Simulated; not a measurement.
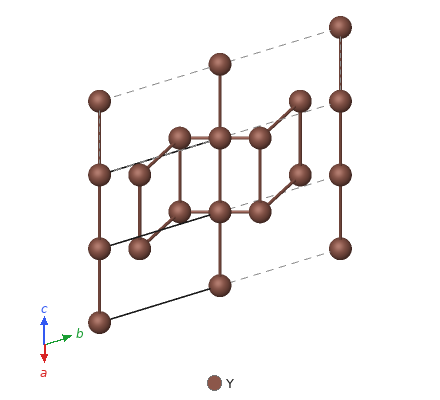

The structure, seen along [101]; the drawing may span several cells.

Structure (in its standard cell), the geometry relaxed with DFT PBE, scalar-relativistic, plane waves, PAW; the starting structure was generated, so it need not be a known form of this composition:

```cif
data_structure
_symmetry_space_group_name_H-M 'P 1'
_symmetry_Int_Tables_number 1
_cell_length_a 5.6430
_cell_length_b 5.6430
_cell_length_c 3.5319
_cell_angle_alpha 90.000
_cell_angle_beta 90.000
_cell_angle_gamma 120.000
_cell_volume 97.40
loop_
_atom_site_label
_atom_site_type_symbol
_atom_site_fract_x
_atom_site_fract_y
_atom_site_fract_z
_atom_site_occupancy
Y1 Y 0.00000 0.00000 0.00000 1
Y2 Y 0.33333 0.66667 0.50000 1
Y3 Y 0.66667 0.33333 0.50000 1
```

Predict the [101] zone-axis pattern (300 kV, kinematic, B = 0.5 Å²).

Answer. The spots form a centred rectangular net whose two shortest vectors correspond to d = 4.89 Å and 2.86 Å, 73.0° apart. They are 0 1 0 (itself too weak to see) and 1 0 -1. The pattern has symmetry 2mm. Reflections such as 0 1 0, 0 2 0, 2 -2 -2 are allowed by the space group alone, but for these atoms absent or too weak to see.

Strongest reflections with d > 1.12 Å, one of each family (|F|² from tabulated Gaussian fits of the electron scattering factors, times a small damping for the curvature of the Ewald sphere):

| hkl | d (Å) | I (strongest = 100) |
| --- | --- | --- |
| 1 0 -1 | 2.863 | 100 |
| 0 3 0 | 1.629 | 69 |
| 2 -1 -2 | 1.497 | 56 |
| 1 2 -1 | 1.637 | 31 |
| 1 3 -1 | 1.265 | 16 |
| 1 1 -1 | 2.204 | 15 |

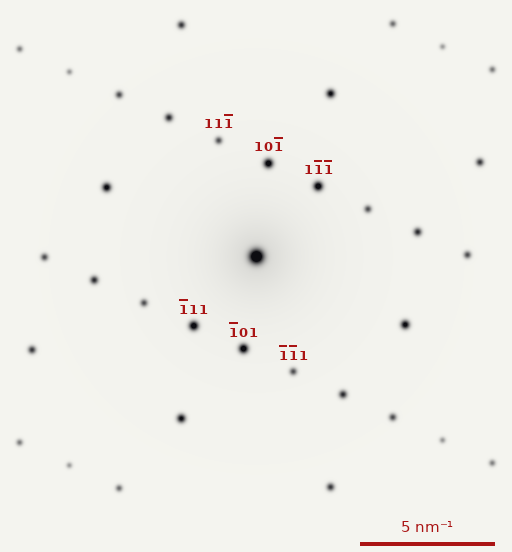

Calculated pattern, seen from the source side with [101] pointing towards the source.

The PBE cell relaxation behind this (3 atoms in its input) took 29 s of wall time on one thread (processor not recorded). The program was a development build.
